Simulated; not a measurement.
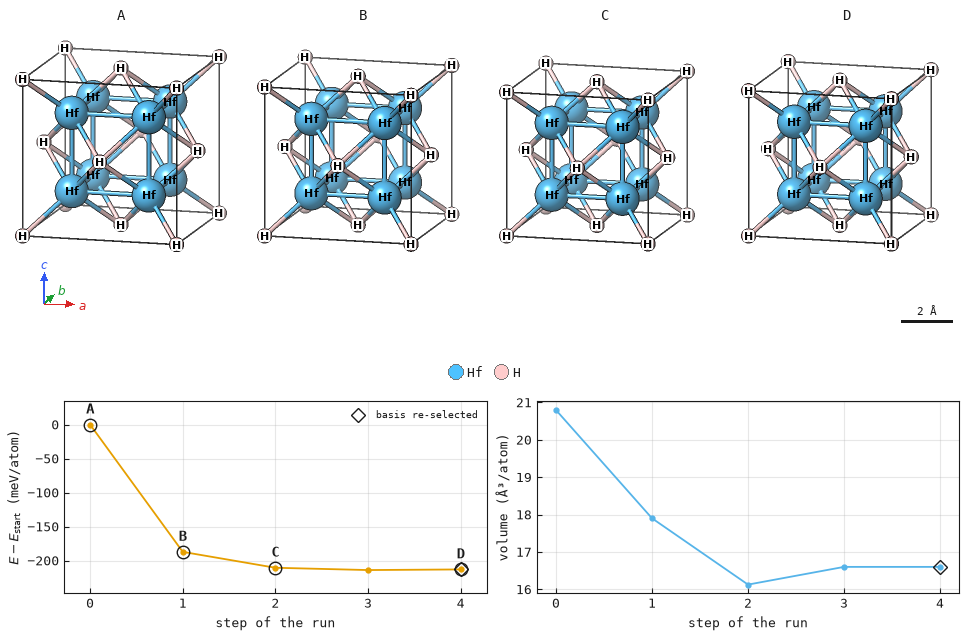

Frames of a relaxation of a crystal of Hf2H (a generated structure, set up in Fm-3m) (coarse preliminary run), marked on the history of the run. Style: ball-and-stick. Shown: the conventional cell (4 times the calculation's cell), slightly off an axis. Lengths and directions refer to the drawn axes.

Computed with an electronic-structure code, DFT PBE, scalar-relativistic, plane waves, PAW. Set-up: plane-wave cutoff 420 eV; k-point mesh 6 × 6 × 6; occupations gaussian; smearing width 0.1 eV; no spin polarisation; cell and atoms relaxed; force threshold 0.04 eV/Å; at most 70 steps.

Describe the path.

Over 3 accepted moves (4 points after the start) the energy falls by 213 meV per atom. All forces vanish by symmetry, so only the cell relaxes. Pressure: −13.59 GPa at the start and −0.16 GPa at the end. At 1 point the geometry stayed and the basis and grid were re-selected for the new cell (energy shift of 0.9 meV per atom at most each time). The atoms keep their places relative to the cell (all moves are under 0.005 Å). Cell: a = b = c 6.296 → 5.840 Å (−7.2 %). Volume −20.2 %. Some distances before and after: Hf–Hf 3.148 → 2.920 Å, H–Hf 2.726 → 2.529 Å. The space group stays Fm-3m (No. 225). The run took 10 s on 1 thread of Arm Neoverse V1, with other jobs on the host, peak memory 0.33 GiB. Energy changes below include the shifts from bases selected anew. From step 0 to 1: volume −13.9 %, energy −187 meV per atom. From step 1 to 2: volume −9.9 %, energy −23.4 meV per atom. From step 2 to 4: volume +2.9 %, energy −2.5 meV per atom.

| step | E − E(0), meV/atom | pressure, GPa | volume, Å³/atom | note |
| --- | --- | --- | --- | --- |
| 0 | 0.00 | -13.59 | 20.798 |  |
| 1 | -187.18 | -6.01 | 17.902 |  |
| 2 | -210.55 | 2.58 | 16.127 |  |
| 3 | -213.93 | -0.12 | 16.601 |  |
| 4 | -213.01 | -0.16 | 16.601 | same geometry, new basis |
